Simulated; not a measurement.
## Electronic structure of TiO in real space

```
Ti O
1.0
     4.93858    0.00000    0.00000
     0.00000    0.00000   -4.93858
     0.00000    4.93858    0.00000
Ti O
4 4
Direct
  0.50000 0.50000 0.00000
  0.00000 0.50000 0.50000
  0.00000 0.00000 0.00000
  0.50000 0.00000 0.50000
  0.25000 0.75000 0.25000
  0.75000 0.75000 0.75000
  0.75000 0.25000 0.25000
  0.25000 0.25000 0.75000
```

Space group F-43m; a generated structure, not necessarily the stable one; built by placing these elements on a known structure type; computed pressure about −22 GPa in this cell.

All numbers below come from Kohn-Sham DFT of a periodic cell, PBE, built-in PAW.

In a PAW calculation such maps are meaningful between the atoms, not at the nuclei.

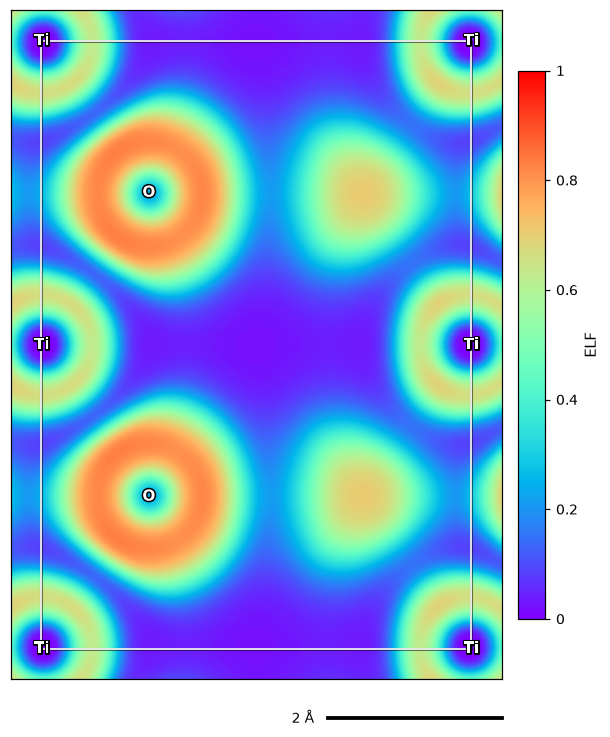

Figure 1. ELF on the (101) plane of the conventional cell.

### Interpret the plot.

Atoms in the plane: Ti and O.
Ti–O (2.14 Å): the ELF peaks at about 0.85 in the valence shell of O, 0.6 Å from its nucleus, and is about 0.15 at the midpoint: no shared electron pair shows on this line.
The ELF has a maximum of about 0.70 in the space between the atoms, 2.1 Å from four Ti atoms, on no atom or two-centre bond.
The features right at Ti lie inside the PAW spheres, where the map follows smoothed inner orbitals and isn't to be read closely.

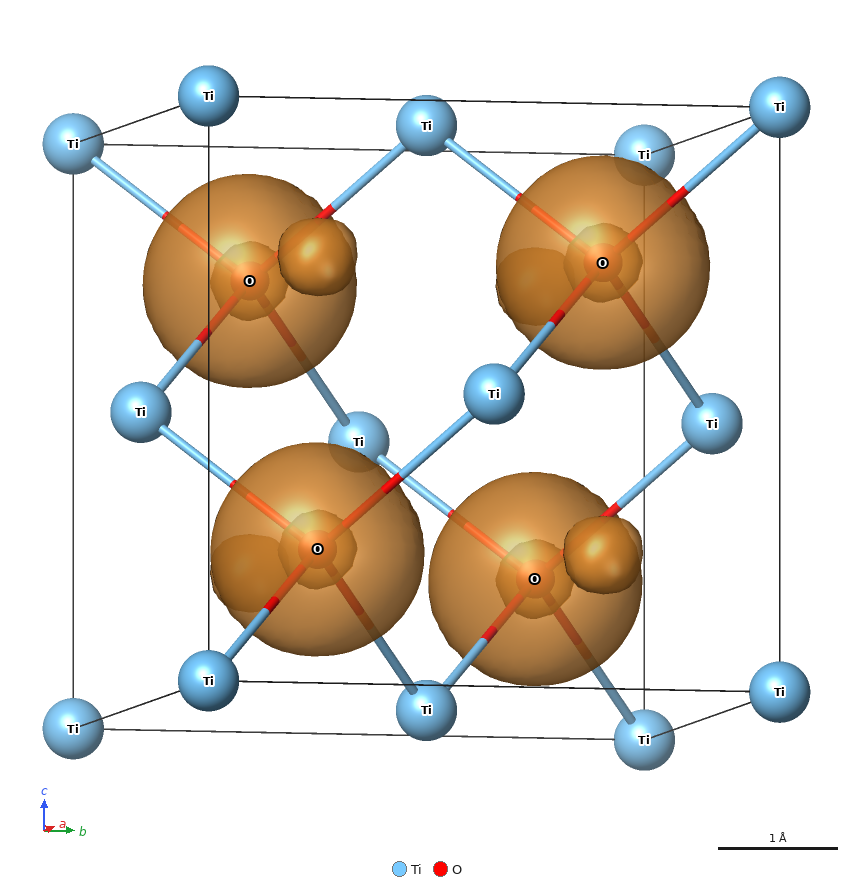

Figure 2. Isosurface of the electron localisation function at 0.65 (orange), seen at an oblique angle. Core shells and regions of very low density are left out. Sticks mark near contacts.

### Identify the bonds, lone pairs and shells in this picture.

At this value the surface marks out four regions wrapped around O (the valence shell of each) and four pockets between the atoms, centred on no nucleus (multi-centre or interstitial), counted in one cell of 8 atoms. Any copies at cell faces, edges or corners count once.

### Metal or insulator at this level of theory?

It has no gap at the Fermi level in this calculation; for some compounds with open d or f shells that is a failure of the functional, or of the magnetic order tried, and not a property.

A run of the PBE single point behind this (2 atoms in its input) took 1.3 s of wall time on one thread of Intel Xeon at 2.3 GHz, with a peak memory of 0.32 GiB. Command: `dft run input.yaml --threads 1 --pin off --max-ram 3584MiB --backend cpu --events-out ev --progress --plain --runs-dir out`. The host was shared, and the program was a development build.
